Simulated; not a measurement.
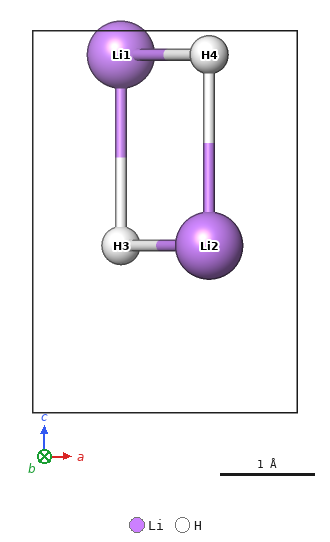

Fig. 1: The input geometry (ball-and-stick view of the cell of the calculation, along the b axis; atoms are numbered from 1 in the order of the input). An atom can appear more than once, as a periodic image. Near neighbours in the periodic cell (some may lie outside the picture): Li has 5 H at 1.88 to 2.03 Å; H has 5 Li at 1.88 to 2.03 Å.

Band-structure calculation of LiH

LiH (P6₃/mmc, 4 atoms in the cell), computed with DFT, LDA, plane waves, PAW, no spin polarisation.

The structure was built on a prototype by a generator. The geometry comes from this level: r2SCAN. Figures and captions count atoms from 1; the log counts them from 0 in places.

## Input
```yaml
crystal:
  lattice:
    - [3.2558279323, 0.0, 0.0]
    - [-1.6279139661, 2.8196296997, 0.0]
    - [0.0, 0.0, 4.0684430705]
  atoms:
    - { symbol: Li, position: [0.3333333333, 0.6666666667, -0.0625093483] }
    - { symbol: Li, position: [0.6666666667, 0.3333333333, 0.4374906517] }
    - { symbol: H, position: [0.3333333333, 0.6666666667, 0.4375093483] }
    - { symbol: H, position: [0.6666666667, 0.3333333333, 0.9375093483] }
kpoints:
  mp_grid: { grid: [12, 12, 6] }
  band_path:
    path:
      - [0.0, 0.0, 0.0]
      - [0.5, 0.0, 0.0]
      - [0.3333333333, 0.3333333333, 0.0]
      - [0.0, 0.0, 0.5]
      - [0.5, 0.0, 0.5]
      - [0.3333333333, 0.3333333333, 0.5]
    npoints: 1
hamiltonian:
  xc: lda
scf:
  occupations: { method: fixed }
  n_extra_bands: 5
output:
  forces: true
  stress: true
  eigenvalues: true
  write_density: true
  write_potential: true
  elf: true
  volumetric_format: npy
```

Launched with:
```bash
dft run input.yaml --threads 2 --pin off --max-ram 2211MiB --backend cpu --events-out ev --progress --plain --runs-dir out
```

## Log
```
Warning: the atoms were moved onto the symmetric positions of the space group found under crystal.symmetry.tolerance 1.0e-5 (fractional; no operation is sought that the atoms, as they stand in a round, miss by more than twice it, and no atom is moved by as much as it), and the run uses the moved positions. Before a round's move an operation carried an atom to 7.61e-5 Å from where it should land, the largest such distance. Atom 0 (counting from 0) moved farthest, by 3.80e-5 Å; the longest move in fractions of the cell, of whichever atom, is 0.93 of the tolerance, in 1 round. To run the atoms as typed, lower crystal.symmetry.tolerance until the operations that they miss are no longer found, or set crystal.symmetry.detect: false (a key that needs symmetry detection or time reversal refuses this as the deck is read). The positions used, in the order of the run's atom list: position: [0.3333333333333333, 0.6666666666666666, -0.06250000000000001]; position: [0.6666666666666666, 0.3333333333333333, 0.4375]; position: [0.3333333333333333, 0.6666666666666666, 0.4375]; position: [0.6666666666666666, 0.3333333333333333, 0.9375]; The lattice was moved too: crystal.lattice keeps the space group found at crystal.symmetry.tolerance 1.0e-5 only nearly: the operation that it misses by the most changes a squared length by the fraction 3.55e-11. The run uses the lattice that is a stretch of the typed one, with no rotation, onto the one that keeps every operation to a double's rounding (on a very oblique basis the stretch itself rounds by more); the deck's lattice vector that moved farthest moved by 3.17e-11 Å. To run the lattice as typed, set crystal.symmetry.detect: false, as for the atoms. crystal.lattice made exact, in Å and degrees: [[3.255827932286859, -2.8867542079653802e-11, 0.0], [-1.6279139661184294, 2.8196296997258146, 0.0], [0.0, 0.0, 4.0684430705]]. Pasted over the deck's crystal.lattice, beside positions in fractional coordinates, it runs the same cell (given as lengths and angles, that cell in the form's own orientation, a rigid turn of the misfit's size from the one run here, for which a checkpoint.post_process_only pass over this run's state can be refused: where this run relaxes nothing, give such a pass this deck's own crystal.lattice, as typed; behind a relaxation, as crystal.lattice, the state's own cell, identity.cell in its checkpoint.json), and a matrix so pasted ends this notice, except on a very skew basis of the lattice, where the rounding of the pasted numbers themselves can read as a misfit: the cell is then moved again, and that move is told again. The lattice as run is in this notice's lattice.as_run_ang field (Run.prep()["deck_notices"] in Python, the deck_notice line of an events file, deck_notices of dft run --dry-run=json, or deck_notices in record.json in the deck's checkpoint.write directory).
scf.n_extra_bands = 5 over 4 filled bands (N_el = 8.0): the run solves 9 bands
Engine: dft, x86_64-unknown-linux-gnu
Pseudopotentials: kind: paw
Pseudopotential: Li, paw, valence charge 3, recommended cutoff 420 eV (normal), Li.paw
Pseudopotential: H, paw, valence charge 1, recommended cutoff 420 eV (normal), H.paw
Functional definition: SPW92
  exchange = slater_x
  correlation = pw_c
Crystal: 4 atoms, lattice volume = 37.349 Å³
Basis set: ecut = 420 eV, 745 PW (Γ)
Bands: 9, of which v1, the nominal top of the filled ones, is band 4 counted from 1 (3 counted from 0)
Symmetry: 24 space group operations
Space group: P63/mmc (ITA 194), of the structure as read, at distance tolerance 3.3e-5 Å
k-points: 76 of 864
Non-local potential: Li, projectors of the file, l = 0: 3, l = 1: 2, l = 2: 1
Non-local potential: H, projectors of the file, l = 0: 2, l = 1: 1
PAW form: soft (Blöchl's): semilocal exchange-correlation on the pseudo side does not see the compensation charge
PAW one-centre angular grid: Li, 110 points (default); XC on 64 Gauss nodes
PAW one-centre angular grid: H, 110 points (default); XC on 64 Gauss nodes
Initial density: superposition of atomic densities (neutral atoms: chi_scale 0, normalization atom), corrected by the library's trained network
Initial wavefunctions: pseudopotential atomic-orbital guess
Functional: x = slater, c = lda
SCF iter   1: F=—  HF=-436.275175 eV  |F-HF|=—  |Δ(HF+E_count)|=         —  Δρ=1.28e-2  dr2=4.20e-2  ethr=1.77e-3  ⟨swp⟩=3.4  Hψ=3402  notcnv=0  defer=218
preconditioner: auto → none  [insulator: Δε(μ)=1.273 eV  Ē_g=10.524 eV  n_scr=2 (ndim 8)  ℏωp=12.2 eV  f_vac=0.000  ε∞_Penn≈2.3]
SCF iter   2: F=—  HF=-436.254447 eV  |F-HF|=—  |Δ(HF+E_count)|=   2.07e-2  Δρ=4.16e-3  dr2=3.96e-3  ethr=5.25e-4  ⟨swp⟩=1.3  Hψ=1322  notcnv=0  defer=191
SCF iter   3: F=—  HF=-436.251781 eV  |F-HF|=—  |Δ(HF+E_count)|=   2.67e-3  Δρ=2.07e-4  dr2=1.60e-5  ethr=4.95e-5  ⟨swp⟩=2.3  Hψ=1043  notcnv=0  defer=200
SCF iter   4: F=—  HF=-436.251782 eV  |F-HF|=—  |Δ(HF+E_count)|=   1.15e-7  Δρ=2.80e-5  dr2=4.72e-7  ethr=2.00e-7  ⟨swp⟩=2.1  Hψ=839  notcnv=0  defer=77
iter 5 did not close the SCF: its close was put off for the readings that it lacked (scf_convergence_deferred on its scf_iter line)
SCF iter   5: F=-436.251782 eV  HF=-436.251782 eV  |F-HF|=2.81e-11  |Δ(HF+E_count)|=   1.33e-7  Δρ=8.84e-7  dr2=3.02e-10  ethr=5.90e-9  ⟨swp⟩=1.0  Hψ=608  notcnv=0  defer=77
SCF iter   6: F=-436.251782 eV  HF=-436.251782 eV  |F-HF|=2.22e-12  |Δ(HF+E_count)|=  9.25e-11  Δρ=1.37e-7  dr2=3.54e-12  ethr=3.77e-12  ⟨swp⟩=7.4  Hψ=3889  notcnv=0
SCF 1 converged in 6 iterations: F = -436.251782 eV  dr2 = 3.54e-12
  greatest PAW one-centre occupation: 1.000 electrons in one spin orbital (limit 2), on the Li atom at site 1 (counted from 0), in its partial waves of l = 0
```

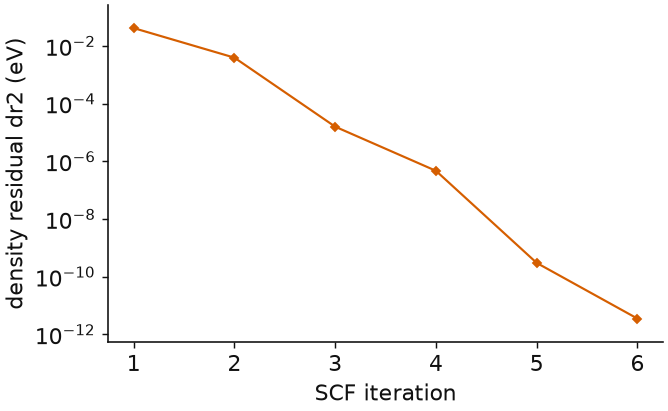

Fig. 2: Convergence of the self-consistent field: density residual dr2 against the SCF iteration. The residual falls at every step.

```
NSCF: frozen V_eff on 6 k-points
SCF converged after 6 iterations
Free energy (F): -436.251782 eV
Harris-Foulkes:  -436.251782 eV  (|F-HF|=2.22e-12)
Internal energy: -436.251782 eV  (E = F + TS)
E sigma→0 (E₀):  -436.251782 eV
Fermi energy:    0.372585 eV
--- Per-component energies (eV) ---
  E_band       = -182.868862
  E_kinetic    = 70.581041
  E_local      = -272.028523  (includes V_loc(G=0)·N_el)
  E_nonlocal   = -63.247756
  E_hartree    = 78.435253
  E_xc         = -39.047467
  E_vxc        = -50.935643  (∫ρ·V_xc dr)
  E_paw        = -37.938939  (= ΣΔE_a)
  E_vpaw       = -24.106287  (= ΣTr[D̂ρ^β])
  E_aug_tail   = -0.002215  (compensation charges beyond the density's cutoff)
  E_ewald      = -173.003174
  E_smearing   = -0.000000  (= −TS)
  E_closure    = -0.000000  (closes the sum)
  Σ components = -436.251782   (vs F -436.251782, Δ=0.00e0)
--- Forces (eV/Å), atoms counted from 1 ---
  atom   1  Li     0.00000000     0.00000000    -0.00000000
  atom   2  Li    -0.00000000    -0.00000000     0.00000000
  atom   3  H      0.00000000    -0.00000000    -0.00000000
  atom   4  H     -0.00000000     0.00000000     0.00000000
  max |Σ_I F_I| component: 8.96e-18 eV/Å
--- Stress (GPa, compression-positive) ---
       -2.121236      -0.000000      -0.000000
       -0.000000      -2.121236       0.000000
       -0.000000       0.000000      -2.262972
  P = ⅓ Tr σ = -2.1685 GPa (-21.685 kbar)
--- Band table (eV; the first three rows and the last of 76) ---
  k-point 0: bands = ["-43.4086", "-43.3438", "-4.9986", "0.3726", "3.0553", "10.6204", "10.6204", "11.6297", "13.3086"]
  k-point 1: bands = ["-43.4042", "-43.3481", "-4.8361", "-0.7668", "4.6052", "10.8531", "10.8531", "11.5248", "13.4682"]
  k-point 2: bands = ["-43.3922", "-43.3598", "-4.3412", "-2.2880", "7.2577", "11.1346", "11.5384", "11.5384", "13.5621"]
  k-point 75: bands = ["-43.3666", "-43.3666", "-1.8874", "-1.8874", "4.0636", "4.0636", "7.1116", "7.1116", "15.0317"]
```

## File bands.tsv
```
# k_distance	band_0	band_1	band_2	band_3	band_4	band_5	band_6	band_7	band_8
# fermi_ev = 0.372585
# lock_threshold_ev = 1e-6
# [0, 0, 0] at k_distance = 0.000000
# [0.5, 0, 0] at k_distance = 1.114186
# [0.3333333333, 0.3333333333, 0] at k_distance = 1.757462
# [0, 0, 0.5] at k_distance = 3.257957
# [0.5, 0, 0.5] at k_distance = 4.372143
# [0.3333333333, 0.3333333333, 0.5] at k_distance = 5.015419
# levels_relative_to = fermi_ev
# free_energy_ev = -436.251782
# largest_residual_norms_ev = 1.254e-4 1.474e-4 3.213e-4 3.574e-4 5.078e-4 6.756e-4 4.847e-4 5.992e-4 7.604e-4
0.000000	-43.781200	-43.716401	-5.371216	0.000000	2.682736	10.247836	10.247836	11.257094	12.935967
1.114186	-43.751216	-43.729968	-2.896742	-2.204224	4.280296	6.362338	6.887716	8.255825	9.124040
1.757462	-43.739570	-43.739570	-2.161513	-2.161513	1.454123	7.883387	7.883387	9.378039	10.476943
3.257957	-43.748526	-43.748526	-3.869021	-3.869021	9.434380	9.434380	12.230354	12.230354	12.230354
4.372143	-43.740261	-43.740261	-2.543252	-2.543252	3.959769	3.959769	9.067374	9.067374	11.138142
5.015419	-43.739228	-43.739228	-2.260003	-2.260003	3.691028	3.691028	6.738971	6.738971	14.659126
```

## File rho_z.tsv
```
# z_ang	rho[e/angstrom^3]
# format = dft-planar-average/11
# lattice	3.255827932	-0.000000000	0.000000000
# lattice	-1.627913966	2.819629700	0.000000000
# lattice	0.000000000	0.000000000	4.068443070
# sites	4
# site	3	0.000000000	1.879753133	-0.254277692
# site	3	1.627913966	0.939876567	1.779943843
# site	1	0.000000000	1.879753133	1.779943843
# site	1	1.627913966	0.939876567	3.814165379
0.000000	3.469238e-1
0.135615	2.063697e-1
0.271230	1.226174e-1
0.406844	8.870216e-2
0.542459	7.467867e-2
0.678074	6.811632e-2
0.813689	6.744585e-2
0.949303	7.242794e-2
1.084918	8.420453e-2
1.220533	1.107087e-1
1.356148	1.794318e-1
1.491762	3.084258e-1
1.627377	4.577257e-1
1.762992	5.373349e-1
1.898607	4.878036e-1
2.034222	3.469238e-1
2.169836	2.063697e-1
2.305451	1.226174e-1
2.441066	8.870216e-2
2.576681	7.467867e-2
2.712295	6.811632e-2
2.847910	6.744585e-2
2.983525	7.242794e-2
3.119140	8.420453e-2
3.254754	1.107087e-1
3.390369	1.794318e-1
3.525984	3.084258e-1
3.661599	4.577257e-1
3.797214	5.373349e-1
3.932828	4.878036e-1
```

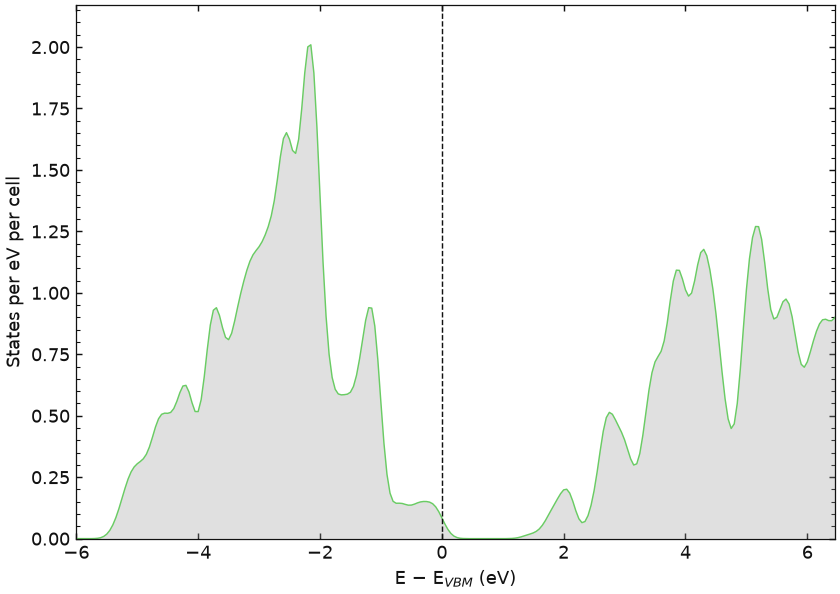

Fig. 3: Density of states (the curve is built from the levels of the k mesh with Gaussians 0.3 eV wide, which also blur the band edges), with energies from the valence-band top. There is a gap of 1.45 eV on the k-point mesh. Small ripples come from the finite k-point mesh.

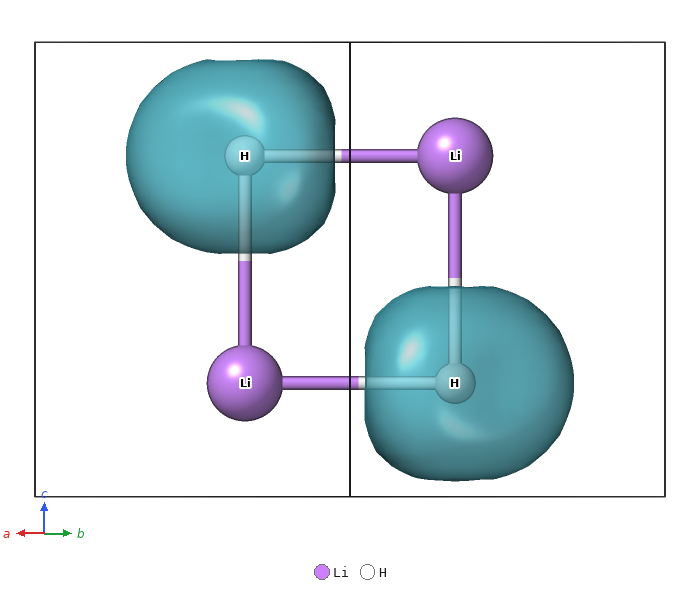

Fig. 4: Isosurface of the electron localisation function at 0.8 (cyan), seen along [110]. Core shells and regions of very low density are left out. Sticks mark near contacts. The outline is the cell set on symmetry axes. Profiles from the grid: Li–H (1.88 Å): the ELF climbs to about 1 towards the hydrogen, as it does in any bond to H. The plotted fields are those of the smooth pseudo-waves, so they aren't physical inside the PAW spheres.

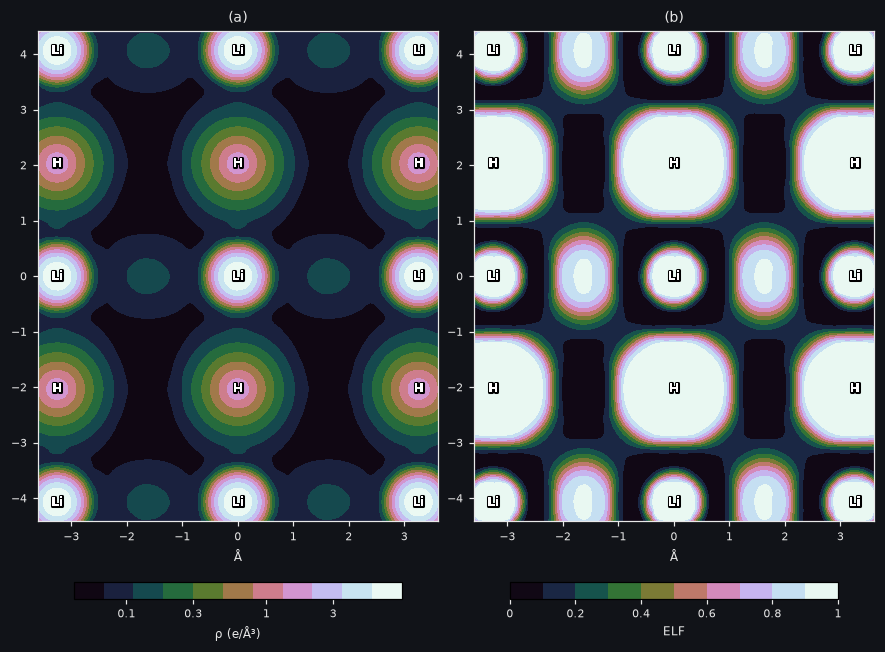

Fig. 5: (a) valence electron density; (b) ELF on the (100) plane of the conventional cell. The section cuts through Li and H sites. Away from the nuclei the density in this plane falls to 0.04 e/Å³ at its lowest. The strong features right at Li lie inside the PAW spheres (semicore, d or f shells) and say nothing about bonding.

## Summary

- outcome: converged
- space group (tolerance 0.01 Å): P6₃/mmc (194)
- electrons treated: 8
- free energy: −436.2518 eV
- Fermi energy: 0.373 eV
- gap on the k-point mesh: 1.45 eV
- pressure: −2.17 GPa
- largest force (length of the vector): under 0.001 eV/Å
- hardware: 2 threads of Intel Xeon (Granite Rapids), 32 GiB of memory available, shared host
- wall time: 0.85 s (CPU time 1.5 s)
- peak memory: 0.35 GiB

## Notes

Warnings of the run: the structure was made exactly symmetric.
